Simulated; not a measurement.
Geometry relaxation of B

B (1 atom in the cell), computed with DFT, PBE, PAW with the program's default frozen-core files, scalar-relativistic, no spin polarisation.

The structure was built on a prototype by a generator; it need not be a known phase. Its volume is 0.98 times that of the source entry. It belongs to a series of runs on one base structure; here: bcc relaxed under pressure, PAW files. Figures and captions count atoms from 1; the log counts them from 0 in places.

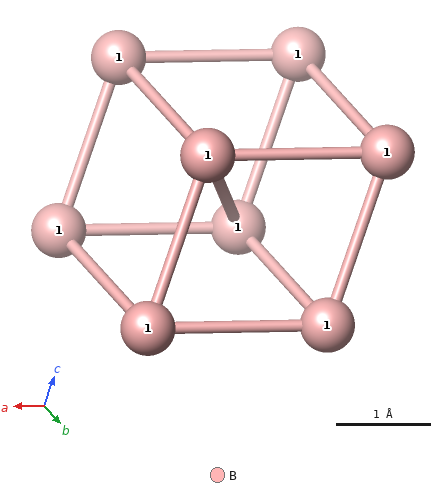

Fig. 1: The structure as given in the input (ball-and-stick view of the cell of the calculation, seen at an oblique angle; atoms are numbered from 1 in the order of the input). Near neighbours in the crystal (not all of them lie inside the picture): B has 8 B at 1.96 Å.

Results in brief:

```json
{"quantity": "outcome", "value": "converged"}
{"quantity": "space group (tolerance 0.01 Å)", "value": "Im-3m (229)"}
{"quantity": "electrons treated", "value": "3"}
{"quantity": "free energy", "value": "−154.1994 eV"}
{"quantity": "Fermi energy", "value": "14.131 eV"}
{"quantity": "pressure", "value": "5.90 GPa"}
{"quantity": "final volume", "value": "5.99 Å³"}
{"quantity": "largest force (length of the vector) at the end", "value": "under 0.001 eV/Å"}
{"quantity": "final cell", "value": "a = 1.982 Å, b = 1.982 Å, c = 1.982 Å, α = 109.47°, β = 109.47°, γ = 109.47°"}
{"quantity": "hardware", "value": "1 thread of Intel Xeon (Granite Rapids), 64 GiB of memory available, shared host"}
{"quantity": "wall time", "value": "6.5 s"}
{"quantity": "peak memory", "value": "0.33 GiB"}
```

Notes:

The cell was relaxed to the target pressure of the input; what is minimised is then the enthalpy E + pV.

The input:
```yaml
crystal:
  lattice:
    - [-1.129523435, 1.129523435, 1.129523435]
    - [1.129523435, -1.129523435, 1.129523435]
    - [1.129523435, 1.129523435, -1.129523435]
  atoms:
    - { symbol: B, position: [0.0, 0.0, 0.0] }
kpoints:
  mp_grid: { grid: [23, 23, 23] }
scf:
  occupations: { method: fermi_dirac, width: 0.08 }
hamiltonian:
  xc: pbe
  pseudopotentials: { kind: paw }
output:
  forces: true
  stress: true
  eigenvalues: true
  write_density: true
  write_potential: true
  elf: true
  volumetric_format: npy
relax:
  f_tol: 0.005
  max_steps: 40
  cell: { p_target: 5.9, stress_tol: 0.03 }
```

Launch command:
```bash
dft run input.yaml --threads 1 --pin off --max-ram 3584MiB --backend cpu --events-out ev --progress --plain --runs-dir out
```

Log:
```
Engine: dft, x86_64-unknown-linux-gnu
Pseudopotentials: kind: paw
Pseudopotential: B, paw, valence charge 3, recommended cutoff 420 eV (normal), B.paw
Functional definition: PBE
  parameter kappa = 0.804
  parameter beta = 0.06672455060314922
  exchange = pbe_x(kappa = kappa, mu = beta*pi^2/3)
  correlation = pbe_c(beta = beta)
Crystal: 1 atoms, lattice volume = 5.764 Å³
Basis set: ecut = 420 eV, 135 PW (Γ), exchange–correlation on 30×30×30 points (8 copies of the dense FFT grid, shifted against one another)
Bands: 6, of which v1, the nominal top of the filled ones, is band 2 counted from 1 (1 counted from 0)
Symmetry: 48 space group operations
Space group: Im-3m (ITA 229), of the structure as read, at distance tolerance 1.8e-5 Å
k-points: 364 of 12167
Non-local potential: B, projectors of the file, l = 0: 2, l = 1: 2, l = 2: 1
PAW form: soft (Blöchl's): semilocal exchange-correlation on the pseudo side does not see the compensation charge
PAW one-centre angular grid: B, 110 points (default); XC on 64 Gauss nodes
Initial density: superposition of atomic densities (neutral atoms: chi_scale 0, normalization atom), corrected by the library's trained network
Initial wavefunctions: pseudopotential atomic-orbital guess
Functional: x = pbe(κ = 0.804, μ = 0.2195149727645171), c = pbe(β = 0.06672455060314922)
SCF iter   1: F=—  HF=-154.183522 eV  |F-HF|=—  |Δ(HF+E_count)|=         —  Δρ=3.36e-3  dr2=2.88e-4  ethr=1.77e-3  ⟨swp⟩=4.5  Hψ=16237  notcnv=0
preconditioner: auto → none  [metal: Δε(μ)=0.005 eV  Ē_g=24.575 eV  σ=0.080 eV  W_gap=0.02  n_scr=0 (ndim 8)  ℏωp=26.8 eV  f_vac=0.000  D(μ)=0.19/eV (n_scr^D=0)]
SCF iter   2: F=—  HF=-154.183501 eV  |F-HF|=—  |Δ(HF+E_count)|=   2.15e-5  Δρ=1.65e-3  dr2=6.74e-5  ethr=9.59e-6  ⟨swp⟩=1.0  Hψ=5097  notcnv=0
SCF iter   3: F=—  HF=-154.183509 eV  |F-HF|=—  |Δ(HF+E_count)|=   8.13e-6  Δρ=6.41e-5  dr2=1.24e-7  ethr=2.25e-6  ⟨swp⟩=1.3  Hψ=2208  notcnv=0
iter 4 did not close the SCF: its close was put off for the readings that it lacked (scf_convergence_deferred on its scf_iter line)
SCF iter   4: F=-154.183509 eV  HF=-154.183509 eV  |F-HF|=1.47e-10  |Δ(HF+E_count)|=   5.95e-8  Δρ=1.72e-5  dr2=7.70e-9  ethr=4.13e-9  ⟨swp⟩=2.1  Hψ=2585  notcnv=0
iter 5 did not close the SCF: its close was put off for the readings that it lacked (scf_convergence_deferred on its scf_iter line)
SCF iter   5: F=-154.183509 eV  HF=-154.183509 eV  |F-HF|=7.11e-12  |Δ(HF+E_count)|=  7.29e-11  Δρ=2.43e-6  dr2=1.57e-10  ethr=2.57e-10  ⟨swp⟩=1.0  Hψ=2062  notcnv=0
SCF iter   6: F=-154.183509 eV  HF=-154.183509 eV  |F-HF|=1.14e-13  |Δ(HF+E_count)|=  3.84e-12  Δρ=1.79e-7  dr2=7.74e-13  ethr=5.22e-12  ⟨swp⟩=4.0  Hψ=8148  notcnv=0
SCF 1 converged in 6 iterations: F = -154.183509 eV  dr2 = 7.74e-13
  greatest PAW one-centre occupation: 0.511 electrons in one spin orbital (limit 2), on the B atom at site 0 (counted from 0), in its partial waves of l = 0
relax step   1: F+E_penalty+E_count = -154.18350881 eV  Δ(F+E_penalty+E_count) = +0.000e0 eV  max|allowed force component| = 0.000e0 eV/Å  Δτ_max = 0.0000 Å  P = +16.691 GPa  Ω = 5.764 Å³  (6 SCF iters, accepted)
Crystal: 1 atoms, lattice volume = 5.867 Å³
Initial density: handed on by an earlier stage of this run
Initial wavefunctions: those handed on with the density
iter 1 solved again at ethr=3.02e-7 eV; its pass at ethr=3.10e-3 eV (dr2=9.05e-6 eV) is discarded
SCF iter   1: F=—  HF=-154.192318 eV  |F-HF|=—  |Δ(HF+E_count)|=         —  Δρ=6.95e-4  dr2=9.05e-6  ethr=3.02e-7  ⟨swp⟩=1.9  Hψ=19519  notcnv=0
preconditioner: auto → none  [metal: Δε(μ)=0.026 eV  Ē_g=24.268 eV  σ=0.080 eV  W_gap=0.08  n_scr=0 (ndim 8)  ℏωp=26.6 eV  f_vac=0.000  D(μ)=0.19/eV (n_scr^D=0)]
SCF iter   2: F=—  HF=-154.192312 eV  |F-HF|=—  |Δ(HF+E_count)|=   6.48e-6  Δρ=3.35e-4  dr2=1.93e-6  ethr=3.02e-7  ⟨swp⟩=1.0  Hψ=2184  notcnv=0
SCF iter   3: F=-154.192310 eV  HF=-154.192310 eV  |F-HF|=2.99e-10  |Δ(HF+E_count)|=   1.89e-6  Δρ=1.13e-5  dr2=2.42e-9  ethr=3.33e-9  ⟨swp⟩=4.4  Hψ=8762  notcnv=0
SCF 2 converged in 3 iterations: F = -154.192310 eV  dr2 = 2.42e-9
  greatest PAW one-centre occupation: 0.509 electrons in one spin orbital (limit 2), on the B atom at site 0 (counted from 0), in its partial waves of l = 0
relax step   2: F+E_penalty+E_count = -154.19231011 eV  Δ(F+E_penalty+E_count) = -8.801e-3 eV  max|allowed force component| = 0.000e0 eV/Å  Δτ_max = 0.0000 Å  P = +11.524 GPa  Ω = 5.867 Å³  energy of the carried Pulay correction = -2.316e-4 eV  (3 SCF iters, dr2 threshold 1.00e-7 eV, accepted)
Crystal: 1 atoms, lattice volume = 5.983 Å³
iter 1 solved again at ethr=3.67e-7 eV; its pass at ethr=3.10e-3 eV (dr2=1.10e-5 eV) is discarded
SCF iter   1: F=—  HF=-154.198453 eV  |F-HF|=—  |Δ(HF+E_count)|=         —  Δρ=7.54e-4  dr2=1.10e-5  ethr=3.67e-7  ⟨swp⟩=1.9  Hψ=19719  notcnv=0
preconditioner: auto → none  [metal: Δε(μ)=0.033 eV  Ē_g=23.933 eV  σ=0.080 eV  W_gap=0.10  n_scr=0 (ndim 8)  ℏωp=26.3 eV  f_vac=0.000  D(μ)=0.19/eV (n_scr^D=0)]
SCF iter   2: F=—  HF=-154.198445 eV  |F-HF|=—  |Δ(HF+E_count)|=   7.89e-6  Δρ=3.63e-4  dr2=2.34e-6  ethr=3.67e-7  ⟨swp⟩=1.0  Hψ=2184  notcnv=0
SCF iter   3: F=-154.198443 eV  HF=-154.198443 eV  |F-HF|=3.85e-10  |Δ(HF+E_count)|=   2.31e-6  Δρ=1.25e-5  dr2=3.01e-9  ethr=3.33e-9  ⟨swp⟩=4.7  Hψ=9566  notcnv=0
SCF 3 converged in 3 iterations: F = -154.198443 eV  dr2 = 3.01e-9
  greatest PAW one-centre occupation: 0.507 electrons in one spin orbital (limit 2), on the B atom at site 0 (counted from 0), in its partial waves of l = 0
relax step   3: F+E_penalty+E_count = -154.19844308 eV  Δ(F+E_penalty+E_count) = -6.133e-3 eV  max|allowed force component| = 0.000e0 eV/Å  Δτ_max = 0.0000 Å  P = +6.184 GPa  Ω = 5.983 Å³  energy of the carried Pulay correction = -4.883e-4 eV  (3 SCF iters, dr2 threshold 1.00e-7 eV, accepted)
Crystal: 1 atoms, lattice volume = 5.990 Å³
iter 1 solved again at ethr=1.03e-9 eV; its pass at ethr=3.10e-3 eV (dr2=3.08e-8 eV) is discarded
SCF iter   1: F=—  HF=-154.198667 eV  |F-HF|=—  |Δ(HF+E_count)|=         —  Δρ=4.54e-5  dr2=3.07e-8  ethr=1.03e-9  ⟨swp⟩=1.9  Hψ=19018  notcnv=0
preconditioner: auto → none  [metal: Δε(μ)=0.032 eV  Ē_g=23.914 eV  σ=0.080 eV  W_gap=0.10  n_scr=0 (ndim 8)  ℏωp=26.3 eV  f_vac=0.000  D(μ)=0.19/eV (n_scr^D=0)]
SCF iter   2: F=-154.198668 eV  HF=-154.198668 eV  |F-HF|=5.96e-9  |Δ(HF+E_count)|=   2.93e-7  Δρ=2.26e-5  dr2=7.19e-9  ethr=1.02e-9  ⟨swp⟩=4.1  Hψ=7178  notcnv=0
SCF 4 converged in 2 iterations: F = -154.198668 eV  dr2 = 7.19e-9
relax step   4: F+E_penalty+E_count = -154.19866758 eV  Δ(F+E_penalty+E_count) = -2.245e-4 eV  max|allowed force component| = 0.000e0 eV/Å  Δτ_max = 0.0000 Å  P = +5.910 GPa  Ω = 5.990 Å³  energy of the carried Pulay correction = -5.021e-4 eV  (2 SCF iters, dr2 threshold 1.00e-7 eV, accepted)
Initial wavefunctions: pseudopotential atomic-orbital guess (no wavefunctions were taken with the density)
iter 1 solved again at ethr=1.15e-8 eV; its pass at ethr=3.10e-3 eV (dr2=3.45e-7 eV) is discarded
SCF iter   1: F=—  HF=-154.199247 eV  |F-HF|=—  |Δ(HF+E_count)|=         —  Δρ=1.36e-4  dr2=1.24e-7  ethr=1.15e-8  ⟨swp⟩=2.3  Hψ=22144  notcnv=0
SCF iter   2: F=—  HF=-154.199248 eV  |F-HF|=—  |Δ(HF+E_count)|=   6.67e-7  Δρ=6.97e-5  dr2=3.27e-8  ethr=4.14e-9  ⟨swp⟩=1.0  Hψ=2184  notcnv=0
SCF iter   3: F=—  HF=-154.199248 eV  |F-HF|=—  |Δ(HF+E_count)|=   1.27e-7  Δρ=5.74e-7  dr2=7.27e-12  ethr=1.09e-9  ⟨swp⟩=2.0  Hψ=2728  notcnv=0
SCF iter   4: F=-154.199248 eV  HF=-154.199248 eV  |F-HF|=5.68e-14  |Δ(HF+E_count)|=  1.82e-12  Δρ=7.01e-8  dr2=8.23e-14  ethr=1.00e-12  ⟨swp⟩=4.0  Hψ=4973  notcnv=0
SCF 5 converged in 4 iterations: F = -154.199248 eV  dr2 = 8.23e-14
relax step   5: F+E_penalty+E_count = -154.19924812 eV  Δ(F+E_penalty+E_count) = -5.805e-4 eV  max|allowed force component| = 0.000e0 eV/Å  Δτ_max = 0.0000 Å  P = +6.023 GPa  Ω = 5.990 Å³  stress off target by 1.23e-1 GPa  SCF on the basis re-selected at this cell (its energy is not comparable with the rows above)  (4 SCF iters)
basis re-selected at this cell: Δ(F+E_penalty+E_count) = -5.805e-4 eV, ΔP = +0.113 GPa vs the last step (what re-selecting the basis moved, of the pressure what is left beyond the Pulay correction that the steps carried, after the strain that the cell walked since its last selection, with what the two solves' SCF thresholds leave and, on support functions, any second-order correction that the steps lacked; it is no measure of the basis error at this ecutwfc). This SCF's stress stands 1.23e-1 GPa from its target on what of the cell is left free (relax.cell.stress_tol is 3.00e-2 GPa) and its largest allowed force component is 0.00e0 eV/Å (relax.f_tol is 5.00e-3 eV/Å): not within both, so this SCF does not close the relaxation
Crystal: 1 atoms, lattice volume = 5.992 Å³
iter 1 solved again at ethr=2.11e-10 eV; its pass at ethr=3.10e-3 eV (dr2=6.33e-9 eV) is discarded
SCF iter   1: F=—  HF=-154.199347 eV  |F-HF|=—  |Δ(HF+E_count)|=         —  Δρ=1.79e-5  dr2=6.36e-9  ethr=2.11e-10  ⟨swp⟩=2.0  Hψ=19102  notcnv=0
preconditioner: auto → none  [metal: Δε(μ)=0.033 eV  Ē_g=23.906 eV  σ=0.080 eV  W_gap=0.10  n_scr=0 (ndim 8)  ℏωp=26.3 eV  f_vac=0.000  D(μ)=0.19/eV (n_scr^D=0)]
SCF iter   2: F=-154.199347 eV  HF=-154.199347 eV  |F-HF|=1.44e-9  |Δ(HF+E_count)|=   3.05e-7  Δρ=8.60e-6  dr2=1.34e-9  ethr=2.11e-10  ⟨swp⟩=5.0  Hψ=5538  notcnv=0
SCF 6 converged in 2 iterations: F = -154.199347 eV  dr2 = 1.34e-9
relax step   6: F+E_penalty+E_count = -154.19934736 eV  Δ(F+E_penalty+E_count) = -9.924e-5 eV  max|allowed force component| = 0.000e0 eV/Å  Δτ_max = 0.0000 Å  P = +5.901 GPa  Ω = 5.992 Å³  energy of the carried Pulay correction = -6.259e-6 eV  (2 SCF iters, dr2 threshold 3.79e-8 eV, accepted)
iter 1 solved again at ethr=7.05e-9 eV; its pass at ethr=3.10e-3 eV (dr2=2.12e-7 eV) is discarded
SCF iter   1: F=—  HF=-154.199360 eV  |F-HF|=—  |Δ(HF+E_count)|=         —  Δρ=1.05e-5  dr2=1.62e-9  ethr=7.05e-9  ⟨swp⟩=2.5  Hψ=22272  notcnv=0
SCF iter   2: F=—  HF=-154.199361 eV  |F-HF|=—  |Δ(HF+E_count)|=   3.09e-7  Δρ=5.15e-6  dr2=3.60e-10  ethr=5.40e-11  ⟨swp⟩=1.3  Hψ=2294  notcnv=0
SCF iter   3: F=-154.199361 eV  HF=-154.199361 eV  |F-HF|=1.71e-13  |Δ(HF+E_count)|=  1.09e-10  Δρ=1.55e-7  dr2=2.74e-13  ethr=1.00e-12  ⟨swp⟩=3.1  Hψ=7105  notcnv=0
SCF 7 converged in 3 iterations: F = -154.199361 eV  dr2 = 2.74e-13
relax step   7: F+E_penalty+E_count = -154.19936051 eV  Δ(F+E_penalty+E_count) = -1.315e-5 eV  max|allowed force component| = 0.000e0 eV/Å  Δτ_max = 0.0000 Å  P = +5.902 GPa  Ω = 5.992 Å³  stress off target by 1.80e-3 GPa  SCF on the basis re-selected at this cell (its energy is not comparable with the rows above)  (3 SCF iters)
```

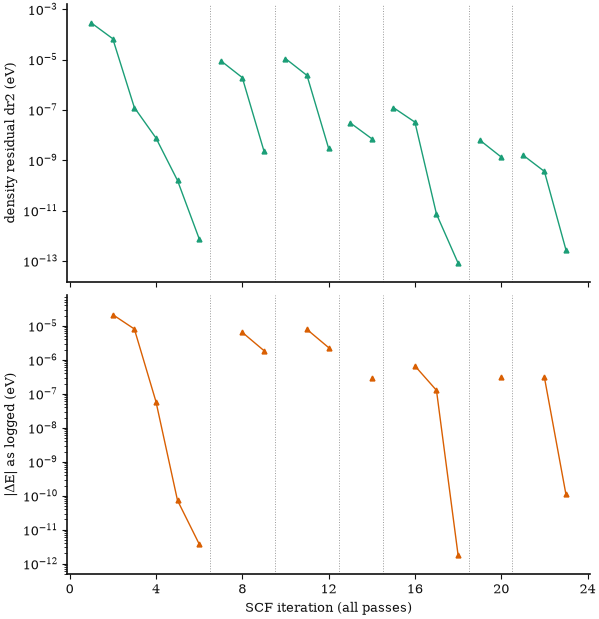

Fig. 2: Convergence of the self-consistent field: density residual dr2 and size of the energy change against the SCF iteration. The dotted lines part the SCF passes of the relaxation: geometry steps, rejected trials and re-solves on a re-selected basis. The 7 passes take 2 to 6 iterations each, 23 in all.

```
basis re-selected at this cell: Δ(F+E_penalty+E_count) = -1.315e-5 eV, ΔP = +0.001 GPa vs the last step (what re-selecting the basis moved, of the pressure what is left beyond the Pulay correction that the steps carried, after the strain that the cell walked since its last selection, with what the two solves' SCF thresholds leave and, on support functions, any second-order correction that the steps lacked; it is no measure of the basis error at this ecutwfc). This SCF's stress stands 1.80e-3 GPa from its target on what of the cell is left free (relax.cell.stress_tol is 3.00e-2 GPa) and its largest allowed force component is 0.00e0 eV/Å (relax.f_tol is 5.00e-3 eV/Å): within both
SCF converged after 3 iterations
Free energy (F): -154.199361 eV
Harris-Foulkes:  -154.199361 eV  (|F-HF|=1.71e-13)
Internal energy: -154.195150 eV  (E = F + TS)
E sigma→0 (E₀):  -154.197255 eV
Entropy (-TS):   -0.004211 eV (-4.211 meV/atom)
Fermi energy:    14.130553 eV
--- Per-component energies (eV) ---
  E_band       = 18.810581
  E_kinetic    = 48.158035
  E_local      = -0.491227  (includes V_loc(G=0)·N_el)
  E_nonlocal   = 11.709591
  E_hartree    = 0.193262
  E_xc         = -32.346577
  E_vxc        = -38.492017  (∫ρ·V_xc dr)
  E_paw        = -78.372728  (= ΣΔE_a)
  E_vpaw       = -2.460324  (= ΣTr[D̂ρ^β])
  E_aug_tail   = -0.000001  (compensation charges beyond the density's cutoff)
  E_ewald      = -103.045505
  E_smearing   = -0.004211  (= −TS)
  E_closure    = 0.000000  (closes the sum)
  Σ components = -154.199361   (vs F -154.199361, Δ=0.00e0)
--- Forces (eV/Å), atoms counted from 1 ---
  atom   1  B     -0.00000000     0.00000000     0.00000000
  max |Σ_I F_I| component: 7.96e-33 eV/Å
--- Stress (GPa, compression-positive) ---
        5.901797       0.000000      -0.000000
        0.000000       5.901797      -0.000000
        0.000000      -0.000000       5.901797
  P = ⅓ Tr σ = 5.9018 GPa (59.018 kbar)
--- Band table (eV; the first three rows and the last of 364) ---
  k-point 0: bands = ["-4.8088", "30.0039", "30.0039", "30.0039", "48.3165", "48.3165"]
  k-point 1: bands = ["-4.7221", "29.7177", "29.7829", "29.9498", "47.4568", "47.4797"]
  k-point 2: bands = ["-4.4619", "28.8495", "29.1803", "29.7901", "45.3273", "45.7943"]
  k-point 363: bands = ["14.1389", "14.5677", "14.5677", "24.4590", "24.8244", "26.0152"]
--- Relaxed structure (5 steps of the walk, 5 accepted, 2 SCFs on fresh bases) ---
  F+E_penalty+E_count = -154.19936051 eV   max|allowed force component| = 0.000e0 eV/Å   (the final SCF, on the basis selected at the relaxed cell)
  cell:  # Å, volume = 5.9925 Å³
    - [-1.1442348727307643, 1.1442348727307643, 1.1442348727307643]
    - [1.1442348727307643, -1.1442348727307643, 1.1442348727307643]
    - [1.1442348727307643, 1.1442348727307643, -1.1442348727307643]
  atoms:
    - { symbol: B, position: [0.0, 0.0, 0.0] }
```

File rho_z.tsv:
```
# z_ang	rho[e/angstrom^3]
# format = dft-planar-average/11
# lattice	-1.144234873	1.144234873	1.144234873
# lattice	1.144234873	-1.144234873	1.144234873
# lattice	1.144234873	1.144234873	-1.144234873
# sites	1
# site	5	0.000000000	0.000000000	0.000000000
0.000000	5.289734e-1
0.132125	5.293798e-1
0.264250	5.282102e-1
0.396375	5.208669e-1
0.528499	5.054697e-1
0.660624	4.851474e-1
0.792749	4.662276e-1
0.924874	4.549268e-1
1.056999	4.549268e-1
1.189124	4.662276e-1
1.321249	4.851474e-1
1.453373	5.054697e-1
1.585498	5.208669e-1
1.717623	5.282102e-1
1.849748	5.293798e-1
```

Trajectory as extended XYZ (Å, eV, eV/Å), 7 frames, from step=1 to step=7:
```
1
Lattice="-1.1295 1.1295 1.1295 1.1295 -1.1295 1.1295 1.1295 1.1295 -1.1295" Properties=species:S:1:pos:R:3:forces:R:3 step=1 energy=-154.18351 pressure_GPa=16.69
B     0.0000    0.0000    0.0000    0.0000   0.0000   0.0000
1
Lattice="-1.1362 1.1362 1.1362 1.1362 -1.1362 1.1362 1.1362 1.1362 -1.1362" Properties=species:S:1:pos:R:3:forces:R:3 step=2 energy=-154.19231 pressure_GPa=11.52
B     0.0000    0.0000    0.0000    0.0000   0.0000   0.0000
1
Lattice="-1.1437 1.1437 1.1437 1.1437 -1.1437 1.1437 1.1437 1.1437 -1.1437" Properties=species:S:1:pos:R:3:forces:R:3 step=3 energy=-154.19844 pressure_GPa=6.18
B     0.0000    0.0000    0.0000    0.0000   0.0000   0.0000
1
Lattice="-1.1441 1.1441 1.1441 1.1441 -1.1441 1.1441 1.1441 1.1441 -1.1441" Properties=species:S:1:pos:R:3:forces:R:3 step=4 energy=-154.19867 pressure_GPa=5.91
B     0.0000    0.0000    0.0000    0.0000   0.0000   0.0000
1
Lattice="-1.1441 1.1441 1.1441 1.1441 -1.1441 1.1441 1.1441 1.1441 -1.1441" Properties=species:S:1:pos:R:3:forces:R:3 step=5 energy=-154.19925 pressure_GPa=6.02
B     0.0000    0.0000    0.0000    0.0000   0.0000   0.0000
1
Lattice="-1.1442 1.1442 1.1442 1.1442 -1.1442 1.1442 1.1442 1.1442 -1.1442" Properties=species:S:1:pos:R:3:forces:R:3 step=6 energy=-154.19935 pressure_GPa=5.90
B     0.0000    0.0000    0.0000    0.0000   0.0000   0.0000
1
Lattice="-1.1442 1.1442 1.1442 1.1442 -1.1442 1.1442 1.1442 1.1442 -1.1442" Properties=species:S:1:pos:R:3:forces:R:3 step=7 energy=-154.19936 pressure_GPa=5.90
B     0.0000    0.0000    0.0000    0.0000   0.0000   0.0000
```

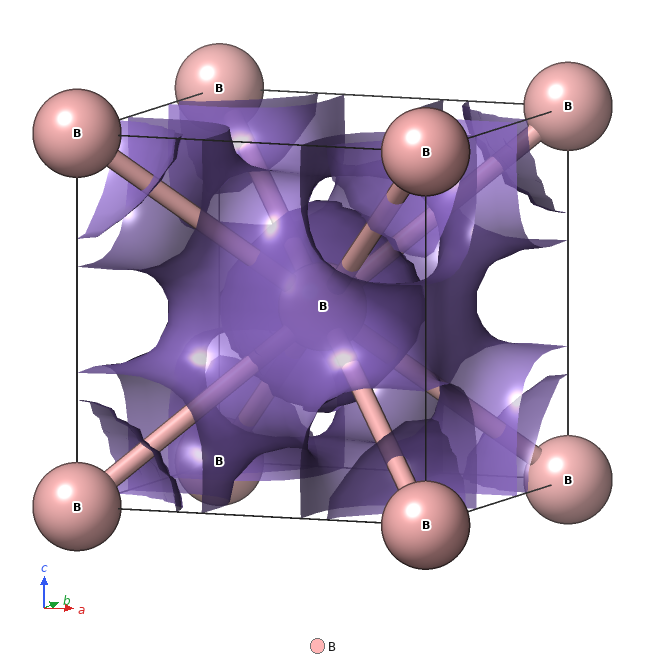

Fig. 3: Isosurface of the electron localisation function at 0.5 (purple), seen slightly off an axis. Only the valence region is drawn (cores and ρ < 0.01 e/Å³ removed). Sticks mark near contacts. The outline is the cell set on symmetry axes. Profiles from the grid: B–B (1.98 Å): the ELF peaks at about 0.65 between the atoms. The fields are those of the smooth PAW valence density.

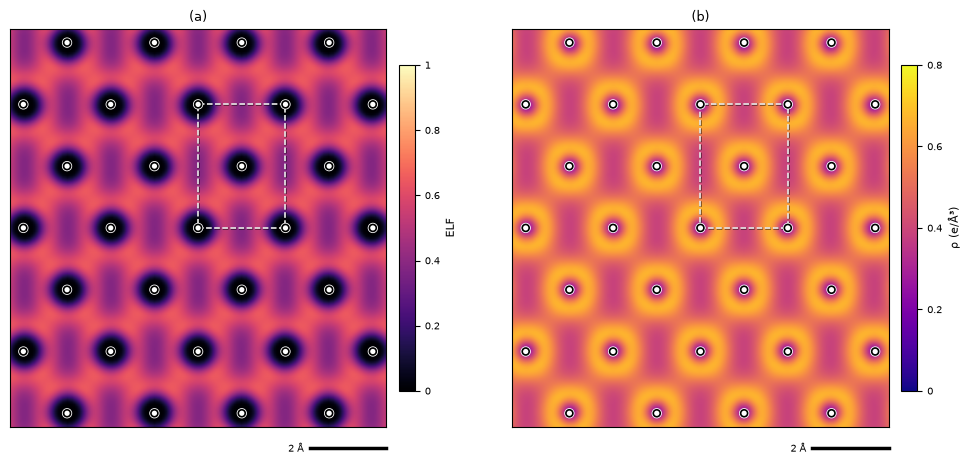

Fig. 4: (a) electron localisation function; (b) valence pseudo-density on the (011) plane of the conventional cell. Circles mark the nuclei in the plane (B). B–B (1.98 Å): ρ at the midpoint is about 0.52 e/Å³; the ELF peaks at about 0.65 between the atoms. Away from the nuclei the density in this plane falls to 0.39 e/Å³ at its lowest.
